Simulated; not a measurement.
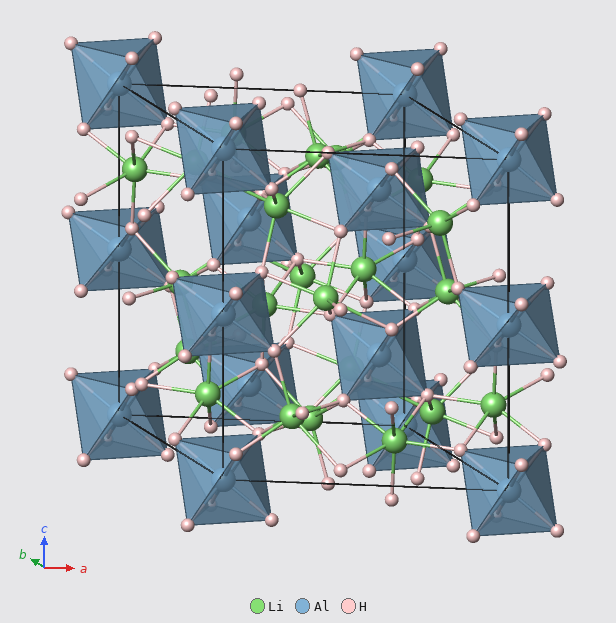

The crystal in a polyhedral representation, seen slightly off an axis. The wireframe shows the conventional unit cell. A few atoms beyond the faces are included.

Unit-cell dimensions: a = 8.02 Å, b = 8.02 Å, c = 9.46 Å, α = 90.00°, β = 90.00°, γ = 120.00°.

The composition is Li₃AlH₆.

Question: What kind of lattice is this?

Answer: Rhombohedral (trigonal R) lattice; the crystal system is trigonal.

Question: Which atoms are bonded to H?

Answer: Three Li and one Al (about 1.9 to 2.1 Å to Li, 1.7 Å to Al).

Question: Describe the environment of the Al atoms.

Answer: Six H in an octahedral arrangement at about 1.7 Å.

Question: How far does the bonding extend?

Answer: The bonds build a three-dimensional framework.

Question: State the type of polyhedra and their mode of sharing.

Answer: The polyhedra are AlH6 octahedra; they share no atoms with one another.

The structure comes from an entry, possibly a prediction, of the Crystallography Open Database. Earlier steps of the study may have refined or changed the cell and positions. An electronic-structure calculation with the program was run on it.

Cost: the run behind this (20 atoms in its input) took 33 s (wall time) on one thread of Arm Neoverse V1. The command was `dft run input.yaml --threads 1 --pin off --max-ram 2560MiB --backend cpu --events-out ev --progress --plain --runs-dir out`. The host was shared with other jobs. The program was a development build.
